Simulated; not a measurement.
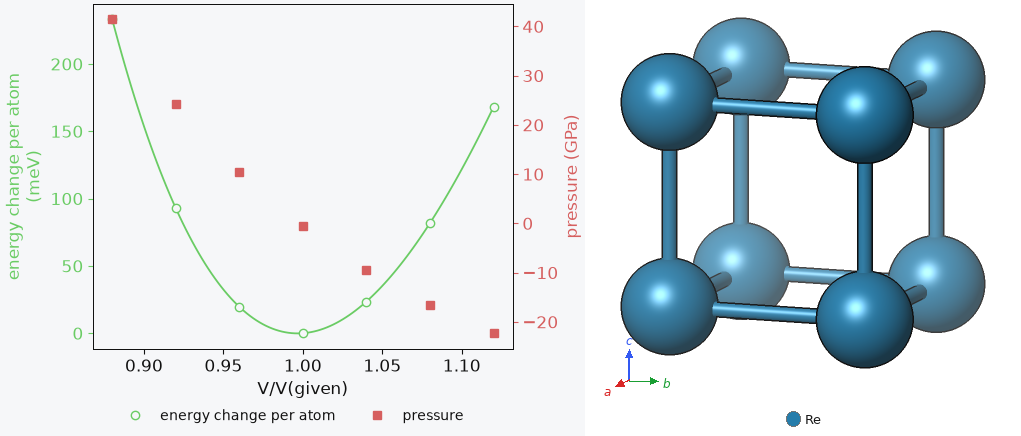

Plotted: energy change per atom and pressure against V/V(given) for Re, space group Pm-3m (No. 221). The conventional cell is drawn beside the plot.

Cell as given: a = 2.591 Å, b = 2.591 Å, c = 2.591 Å, α = 90.00°, β = 90.00°, γ = 90.00°; 1 atom.

Computed with an electronic-structure code: plane-wave DFT, scalar-relativistic PAW made under PBE with cores redone for the functional, no dispersion; the given relaxed cell is scaled uniformly, energy at zero smearing counts from the unscaled cell, pressure at the given Fermi-Dirac smearing is positive in compression. Level: RPBE, no spin polarisation.

- wave cutoff: 420 eV
- smearing width: 0.1 eV
- k mesh: 14×14×14

V(given) is 17.40 Å³/atom.

**How stiff is the solid, and where is its volume at rest?**

A third-order Birch–Murnaghan fit gives V0 = 17.34 Å³/atom, B0 = 251 GPa and B′ = 4.4.

**Read off the course of the pressure.**

It falls from 41.45 GPa at V/V(given) 0.88 to −22.34 GPa at 1.12, and changes sign near 1.00.

Timing: 7 timed runs behind this (RPBE equation of state) took 0.88 to 1.7 s of wall time each (median 0.92 s), on 2 threads of Arm Neoverse V1. The hosts were shared, so the times are rough. The program was a development build.
